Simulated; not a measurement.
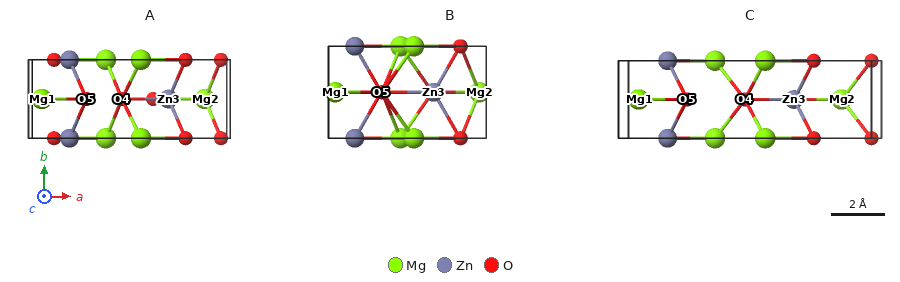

3 geometries from one relaxation of a crystal of Mg₂ZnO₃ (built on the Ca2ZnGa3-8 type type), in shuffled order. The picture is a ball-and-stick view of the conventional cell (2 times the calculation's cell), seen along the c axis. Lengths and directions refer to the drawn axes.

Theory: DFT, PBEsol, plane waves, PAW. Set-up: plane-wave cutoff 420 eV; k-point mesh 8 × 8 × 6; occupations fermi dirac; smearing width 0.03 eV; no spin polarisation; cell and atoms relaxed; force threshold 0.01 eV/Å; at most 120 steps.

Order the frames from highest to lowest energy.

Answer. B, A, C. They are steps 0, 7, 34, at +1711 meV per atom, +239 meV per atom relative to the last. The largest move relative to the cell is that of an O atom, 1.34 Å along [3 0 2]. By element the largest moves are O 1.34 Å, Mg 1.12 Å, Zn 0.52 Å. The drawn cell changes as follows: a 8.221 → 11.078 Å (+34.8 %), b 3.474 → 2.928 Å (−15.7 %), c 5.703 → 5.247 Å (−8.0 %), β 133.6° → 124.5°; the volume changes by +18.9 %. Near-neighbour distances that change, for instance: Mg–O 2.530 → 6.212 Å, Mg–O 2.381 → 3.813 Å, Mg–O 2.531 → 3.937 Å, Mg–O 2.510 → 3.887 Å. Near contacts open: Mg–O (2.38 → 3.81 Å), Mg–O (2.40 → 3.72 Å), Mg–O (2.50 → 3.81 Å), Mg–O (2.51 → 3.89 Å). Among the angles between lasting bonds that change: Mg–O–Zn 61.5° → 107.1°, Mg–O–Zn 137.5° → 175.0°, O–Zn–O 91.5° → 125.6°. The space group stays Cm (No. 8). The energy falls by 1711 meV per atom in 27 accepted moves (34 points after the start). Largest force component: 6.1 eV/Å at the start, 0.00062 eV/Å at the end. The pressure goes from 20.20 to 0.00 GPa. The line search rejected the trial step at point 27 of the run, counted from 0. At 6 points the geometry stayed and the basis and grid were re-selected for the new cell (energy shift of 98.3 meV per atom at most each time). The run took 6.2 min on 2 threads of Arm Neoverse V1, with other jobs on the host, peak memory 0.56 GiB.
